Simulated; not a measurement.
System: Ga, space group P6_3/mmc (No. 194).

Structure:
```xyz
2
Lattice="3.0110 0.0000 0.0000 -1.5055 2.6076 0.0000 0.0000 0.0000 4.8661" Properties=species:S:1:pos:R:3 pbc="T T T"
Ga    0.0000    1.7384    1.2165
Ga    1.5055    0.8692    3.6496
```

How it was computed, with an electronic-structure code: periodic Kohn-Sham DFT of a crystal at fixed atoms, scaled to the stated factor times the given cell; pressure positive in compression, energy less spherical unpolarised free atoms. Level: PBE.

- method: all-electron LAPW
- relativity: scalar
- k mesh: 18×18×10
- occupations: Fermi–Dirac
- smearing width: 0.05 eV
- basis error target: 0.5 (meV/atom)
- nucleus: Gaussian

V(given) is 19.10 Å³/atom.

Predict the energy less free atoms and pressure against V/V(given). The V/V(given) takes the values 0.941, 0.970, 1.000, 1.030, 1.060.

A third-order Birch–Murnaghan fit gives V0 = 19.10 Å³/atom, B0 = 46.1 GPa and B′ = 5.0. The energy less free atoms is −2.8616 eV/atom at V/V(given) 0.941 and −2.8636 eV/atom at 1.060; the lowest computed point is at V/V(given) 1.000 (−2.8725 eV/atom), and no other minimum shows among the points. The pressure falls from 3.290 GPa at V/V(given) 0.941 to −2.331 GPa at 1.060, and changes sign near 1.000.

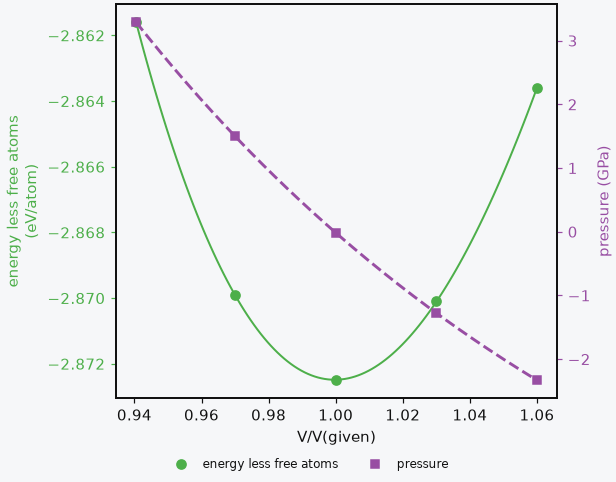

Limits of the calculation: the atomic fractions, and in a volume scan the shape, are frozen while scaling, which makes layered, chain and framework solids too stiff.

Time and hardware: 5 timed runs behind this (inputs of 2 atoms) took 42 to 57 s of wall time each (median 44 s), on one thread of Intel Xeon Platinum 8259CL (Skylake/Cascade Lake). Launch command: `dft run input.yaml --threads 1 --pin off --max-ram 2048MiB --backend cpu --events-out ev --progress --plain --runs-dir out`. The hosts were shared, so the times are rough. The program was a development build.
